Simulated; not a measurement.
**GaSb: band-structure calculation (part 1 of 2)**

System: GaSb (4 atoms in the cell).
Method: DFT, PBE, PAW with the program's default frozen-core files, scalar-relativistic, no spin polarisation.

It belongs to a series of runs on one base structure; here: PAW files in place of LAPW. Figures and captions count atoms from 1; the log counts them from 0 in places.

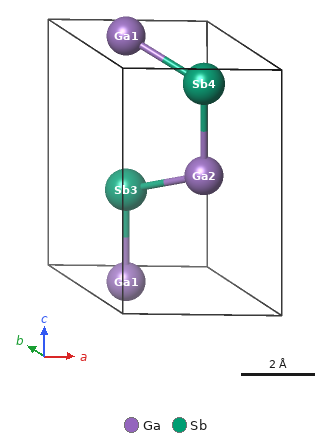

*The structure (ball-and-stick view of the cell of the calculation, seen at an oblique angle; atoms are numbered from 1 in the order of the input).*

## Key numbers

| quantity | value |
| --- | --- |
| outcome | converged |
| space group (tolerance 0.01 Å) | P6₃mc (186) |
| electrons treated | 56 |
| free energy | −20535.6274 eV |
| Fermi energy | 7.232 eV |
| pressure | 0.00 GPa |
| field gradient V_zz (10²¹ V/m²) | Ga 0.33, Ga 0.33, Sb 1.32, Sb 1.32 |
| largest force (length of the vector) | 0.001 eV/Å |
| hardware | 1 thread of Arm Neoverse V1, 24 GiB of memory available, shared host |
| wall time | 84 s |
| peak memory | 0.54 GiB |

The program warns: the field gradients leave out spin–orbit coupling.

## The input
```yaml
crystal:
  lattice:
    - [4.3790715101, 0.0, 0.0]
    - [-2.189535755, 3.7923871727, 0.0]
    - [0.0, 0.0, 7.2196526293]
  atoms:
    - { symbol: Ga, position: [0.3333333333, 0.6666666667, 0.0009847526] }
    - { symbol: Ga, position: [0.6666666667, 0.3333333333, 0.5009847526] }
    - { symbol: Sb, position: [0.3333333333, 0.6666666667, 0.3750152474] }
    - { symbol: Sb, position: [0.6666666667, 0.3333333333, 0.8750152474] }
kpoints:
  mp_grid: { grid: [10, 10, 5] }
  band_path:
    path:
      - [0.0, 0.0, 0.0]
      - [0.5, 0.0, 0.0]
      - [0.3333333333, 0.3333333333, 0.0]
      - [0.0, 0.0, 0.0]
      - [0.0, 0.0, 0.5]
      - [0.5, 0.0, 0.5]
      - [0.3333333333, 0.3333333333, 0.5]
      - [0.0, 0.0, 0.5]
      - [0.5, 0.0, 0.5]
    npoints: 14
scf:
  occupations: { method: fermi_dirac, width: 0.05 }
hamiltonian:
  xc: pbe
  pseudopotentials: { kind: paw }
output:
  forces: true
  stress: true
  eigenvalues: true
  efg: { contact_densities: true }
  populations: true
  bader: true
  dos: { projected: true, de: 0.2, e_range: [-14, 8] }
  write_density: true
  write_potential: true
  elf: true
  volumetric_format: npy
```

Command:
```bash
dft run input.yaml --threads 1 --pin off --max-ram 3072MiB --backend cpu --events-out ev --progress --plain --runs-dir out
```

## What the program printed
```
Sb: output.efg is read without spin–orbit coupling, which moves field gradients at and beside such atoms by some per cent and up to a factor of two; PAW files take it under magnetization.noncollinear and magnetization.spin_orbit
Engine: dft, aarch64-unknown-linux-gnu
Pseudopotentials: kind: paw
Pseudopotential: Ga, paw, valence charge 13, recommended cutoff 420 eV (normal), Ga.paw
Pseudopotential: Sb, paw, valence charge 15, recommended cutoff 420 eV (normal), Sb.paw
Functional definition: PBE
  parameter kappa = 0.804
  parameter beta = 0.06672455060314922
  exchange = pbe_x(kappa = kappa, mu = beta*pi^2/3)
  correlation = pbe_c(beta = beta)
Crystal: 4 atoms, lattice volume = 119.898 Å³
Basis set: ecut = 420 eV, 2335 PW (Γ), exchange–correlation on 60×60×100 points (8 copies of the dense FFT grid, shifted against one another)
Bands: 34, of which v1, the nominal top of the filled ones, is band 28 counted from 1 (27 counted from 0)
Symmetry: 12 space group operations
Space group: P63mc (ITA 186), of the structure as read, at distance tolerance 4.9e-5 Å
k-points: 42 of 500 (time reversal used)
Non-local potential: Ga, projectors of the file, l = 0: 2, l = 1: 2, l = 2: 3, l = 3: 1
Non-local potential: Sb, projectors of the file, l = 0: 2, l = 1: 2, l = 2: 2, l = 3: 2
PAW form: soft (Blöchl's): semilocal exchange-correlation on the pseudo side does not see the compensation charge
PAW one-centre angular grid: Ga, 590 points (default); XC on 64 Gauss nodes
PAW one-centre angular grid: Sb, 590 points (default); XC on 64 Gauss nodes
Initial density: superposition of atomic densities (neutral atoms: chi_scale 0, normalization atom), corrected by the library's trained network
Initial wavefunctions: pseudopotential atomic-orbital guess
Functional: x = pbe(κ = 0.804, μ = 0.2195149727645171), c = pbe(β = 0.06672455060314922)
SCF iter   1: F=—  HF=-20535.630008 eV  |F-HF|=—  |Δ(HF+E_count)|=         —  Δρ=1.15e-3  dr2=2.25e-3  ethr=1.77e-3  ⟨swp⟩=6.5  Hψ=5951  notcnv=0
preconditioner: auto → Kerker (q_TF=auto, 2.403 Å⁻¹)  [metal: Δε(μ)=0.064 eV  Ē_g=13.667 eV  σ=0.050 eV  W_gap=0.30  n_scr=34 (ndim 8)  ℏωp=20.3 eV  f_vac=0.099  D(μ)=0.09/eV (n_scr^D=0)]
SCF iter   2: F=—  HF=-20535.627289 eV  |F-HF|=—  |Δ(HF+E_count)|=   2.72e-3  Δρ=8.18e-4  dr2=1.41e-3  ethr=4.02e-6  ⟨swp⟩=2.0  Hψ=2886  notcnv=0
SCF iter   3: F=—  HF=-20535.627284 eV  |F-HF|=—  |Δ(HF+E_count)|=   4.39e-6  Δρ=4.56e-4  dr2=4.97e-4  ethr=2.52e-6  ⟨swp⟩=2.0  Hψ=2065  notcnv=0
SCF iter   4: F=—  HF=-20535.627411 eV  |F-HF|=—  |Δ(HF+E_count)|=   1.26e-4  Δρ=3.05e-4  dr2=8.70e-5  ethr=8.87e-7  ⟨swp⟩=2.2  Hψ=2400  notcnv=0
SCF iter   5: F=—  HF=-20535.627384 eV  |F-HF|=—  |Δ(HF+E_count)|=   2.64e-5  Δρ=1.43e-4  dr2=2.11e-5  ethr=1.55e-7  ⟨swp⟩=2.5  Hψ=2541  notcnv=0
SCF iter   6: F=—  HF=-20535.627391 eV  |F-HF|=—  |Δ(HF+E_count)|=   6.74e-6  Δρ=3.17e-5  dr2=2.16e-6  ethr=3.76e-8  ⟨swp⟩=2.0  Hψ=2131  notcnv=0
SCF iter   7: F=—  HF=-20535.627393 eV  |F-HF|=—  |Δ(HF+E_count)|=   1.48e-6  Δρ=1.43e-5  dr2=1.51e-7  ethr=3.85e-9  ⟨swp⟩=2.0  Hψ=2558  notcnv=0
SCF iter   8: F=-20535.627393 eV  HF=-20535.627393 eV  |F-HF|=4.96e-9  |Δ(HF+E_count)|=   8.19e-8  Δρ=4.32e-6  dr2=2.05e-8  ethr=1.79e-10  ⟨swp⟩=11.9  Hψ=9558  notcnv=0
SCF 1 converged in 8 iterations: F = -20535.627393 eV  dr2 = 2.05e-8
  greatest PAW one-centre occupation: 0.995 electrons in one spin orbital (limit 2), on the Sb atom at site 3 (counted from 0), in its partial waves of l = 2
```

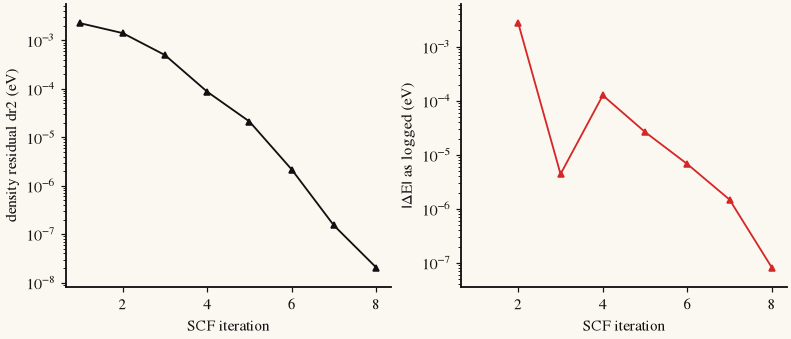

*Convergence of the self-consistent field: density residual dr2 and size of the energy change against the SCF iteration.*

The residual falls at every step.

```
NSCF: frozen V_eff on 113 k-points
SCF converged after 8 iterations
Free energy (F): -20535.627393 eV
Harris-Foulkes:  -20535.627393 eV  (|F-HF|=4.96e-9)
Internal energy: -20535.626557 eV  (E = F + TS)
E sigma→0 (E₀):  -20535.626975 eV
Entropy (-TS):   -0.000836 eV (-0.209 meV/atom)
Fermi energy:    7.231776 eV
--- Per-component energies (eV) ---
  E_band       = -549.432141
  E_kinetic    = 644.036795
  E_local      = -7963.478944  (includes V_loc(G=0)·N_el)
  E_nonlocal   = 1574.138100
  E_hartree    = 3658.143414
  E_xc         = -413.663691
  E_vxc        = -306.587689  (∫ρ·V_xc dr)
  E_paw        = -13129.599875  (= ΣΔE_a)
  E_vpaw       = -1813.839215  (= ΣTr[D̂ρ^β])
  E_aug_tail   = -0.000251  (compensation charges beyond the density's cutoff)
  E_ewald      = -4905.202106
  E_smearing   = -0.000836  (= −TS)
  E_closure    = 0.000000  (closes the sum)
  Σ components = -20535.627393   (vs F -20535.627393, Δ=0.00e0)
--- Forces (eV/Å), atoms counted from 1 ---
  atom   1  Ga    -0.00000000    -0.00000000    -0.00125969
  atom   2  Ga     0.00000000     0.00000000    -0.00125969
  atom   3  Sb     0.00000000    -0.00000000     0.00126196
  atom   4  Sb    -0.00000000     0.00000000     0.00126196
  max |Σ_I F_I| component: 4.55e-6 eV/Å
--- Stress (GPa, compression-positive) ---
       -0.001913      -0.000000      -0.000000
       -0.000000      -0.001913       0.000000
        0.000000       0.000000      -0.005058
  P = ⅓ Tr σ = -0.0030 GPa (-0.030 kbar)
--- PAW observables at the nuclei: V_zz in 10²¹ V/m², potentials from the cell's mean, atoms counted from 1 ---
  atom   1  Ga V_zz =    +0.326239   η = 0.0000   by run symmetry: allowed
            electrostatic potential = -4130.285337 V   contact ρ = 187424.601812 e/Å³
  atom   2  Ga V_zz =    +0.326239   η = 0.0000   by run symmetry: allowed
            electrostatic potential = -4130.285337 V   contact ρ = 187424.601812 e/Å³
  atom   3  Sb V_zz =    +1.319572   η = 0.0000   by run symmetry: allowed
            electrostatic potential = -8406.802006 V   contact ρ = 1350069.378038 e/Å³
  atom   4  Sb V_zz =    +1.319572   η = 0.0000   by run symmetry: allowed
            electrostatic potential = -8406.802006 V   contact ρ = 1350069.378038 e/Å³
--- Band table (eV; the first three rows and the last of 42) ---
  k-point 0: bands = ["-21.5683", "-21.5677", "-21.5657", "-21.5657", "-21.5647", "-21.5647", "-21.5515", "-21.5515", "-21.5496", "-21.5496", "-7.8245", "-7.8015", "-7.8005", "-7.8005", "-7.7932", "-7.7932", "-7.7611", "-7.7611", "-7.7578", "-7.7578", "-4.0504", "-2.5569", "0.9849", "6.0283", "6.0283", "6.8811", "7.0744", "7.2195", "7.2195", "7.2896", "9.7809", "9.7809", "10.1161", "11.5438"]
  k-point 1: bands = ["-21.5682", "-21.5678", "-21.5656", "-21.5656", "-21.5648", "-21.5648", "-21.5513", "-21.5513", "-21.5498", "-21.5498", "-7.8223", "-7.8037", "-7.7999", "-7.7999", "-7.7940", "-7.7940", "-7.7607", "-7.7607", "-7.7580", "-7.7580", "-3.9542", "-2.7875", "1.4168", "5.4084", "6.1136", "6.1136", "7.0583", "7.0583", "7.3970", "8.1415", "9.9484", "9.9484", "10.2129", "11.3280"]
  k-point 2: bands = ["-21.5681", "-21.5679", "-21.5654", "-21.5654", "-21.5651", "-21.5651", "-21.5508", "-21.5508", "-21.5503", "-21.5503", "-7.8166", "-7.8095", "-7.7982", "-7.7982", "-7.7960", "-7.7960", "-7.7598", "-7.7598", "-7.7587", "-7.7587", "-3.6748", "-3.2495", "2.4740", "3.8595", "6.3557", "6.3557", "6.7066", "6.7066", "7.7052", "8.1247", "10.3518", "10.3518", "10.8546", "10.8546"]
  k-point 41: bands = ["-21.5671", "-21.5670", "-21.5643", "-21.5640", "-21.5636", "-21.5635", "-21.5504", "-21.5501", "-21.5497", "-21.5494", "-7.8328", "-7.8315", "-7.7887", "-7.7869", "-7.7858", "-7.7850", "-7.7622", "-7.7618", "-7.7605", "-7.7598", "-2.0687", "-1.9455", "0.7207", "0.8733", "3.6928", "4.1098", "5.2750", "5.5638", "8.6271", "8.9414", "10.6303", "11.9411", "11.9463", "12.2615"]
--- Löwdin populations: 4 sites ---
  site symbol       q [e]
     0     Ga     13.2813
     1     Ga     13.2813
     2     Sb     14.6774
     3     Sb     14.6774
  spilling = 0.001474 (of n_electrons = 56.000000)
--- Bader charges: 4 sites ---
  site symbol  charge [e]  shift [e]
     0     Ga      0.3279     0.0005
     1     Ga      0.3279     0.0005
     2     Sb     -0.3279     0.0005
     3     Sb     -0.3279     0.0005
  estimated error of the sums over rays = 4.3e-4 e
```

## File bader_charges.tsv
```
# site	symbol	x_ang	y_ang	z_ang	partial_charge_e	electrons	volume_ang3	relative_density_drop	shared_charge_e	partial_wave_shift_e
# quadrature_error_electrons = 4.3e-4
0	Ga	0.0000	2.5283	0.0071	0.32792	30.67208	22.11	-	0.32792	0.00049
1	Ga	2.1895	1.2641	3.6169	0.32793	30.67207	22.11	-	0.32793	0.00049
2	Sb	0.0000	2.5283	2.7075	-0.32793	51.32793	37.84	-	-0.32793	0.00049
3	Sb	2.1895	1.2641	6.3173	-0.32792	51.32792	37.84	-	-0.32792	0.00049
```

## File dos.tsv
```
# E-E_F[eV]	g_bin_mean(E)[states/eV]	N(E)
# format = dft-dos/2
# fermi_ev = 7.231776
# fermi_mp_grid = 10 10 5
# fermi_mp_shift = 0 0 0
# tetrahedron_fermi_ev = 7.219479
# g_bin_mean(E): the states in a bin one row spacing wide, centred on E, divided by that spacing. States that the method places at a single energy (under output.dos.method: tetrahedron, those of a tetrahedron whose four corners have one energy) are counted whole in the row whose bin holds that energy (on the edge of two bins, in the lower row). The sum of g_bin_mean over a run of rows, times the row spacing, is the number of states from half a spacing under the first of them to half a spacing over the last (a plain sum, not the trapezoid rule).
-14.000000	0.000000e0	4.000000e1
-13.800000	0.000000e0	4.000000e1
-13.600000	0.000000e0	4.000000e1
-13.400000	0.000000e0	4.000000e1
-13.200000	0.000000e0	4.000000e1
-13.000000	0.000000e0	4.000000e1
-12.800000	0.000000e0	4.000000e1
-12.600000	0.000000e0	4.000000e1
-12.400000	0.000000e0	4.000000e1
-12.200000	0.000000e0	4.000000e1
-12.000000	0.000000e0	4.000000e1
-11.800000	0.000000e0	4.000000e1
-11.600000	0.000000e0	4.000000e1
-11.400000	0.000000e0	4.000000e1
-11.200000	2.035482e-1	4.000614e1
-11.000000	5.507004e-1	4.008854e1
-10.800000	8.697360e-1	4.023563e1
-10.600000	9.328416e-1	4.041789e1
-10.400000	1.187994e0	4.062204e1
-10.200000	1.493009e0	4.089097e1
-10.000000	1.903847e0	4.122347e1
-9.800000	2.757427e0	4.168456e1
-9.600000	2.789955e0	4.226081e1
-9.400000	2.595054e0	4.279217e1
-9.200000	2.825856e0	4.332084e1
-9.000000	1.890032e0	4.398824e1
-8.800000	0.000000e0	4.400000e1
-8.600000	0.000000e0	4.400000e1
-8.400000	0.000000e0	4.400000e1
-8.200000	0.000000e0	4.400000e1
-8.000000	0.000000e0	4.400000e1
-7.800000	0.000000e0	4.400000e1
-7.600000	0.000000e0	4.400000e1
-7.400000	0.000000e0	4.400000e1
```
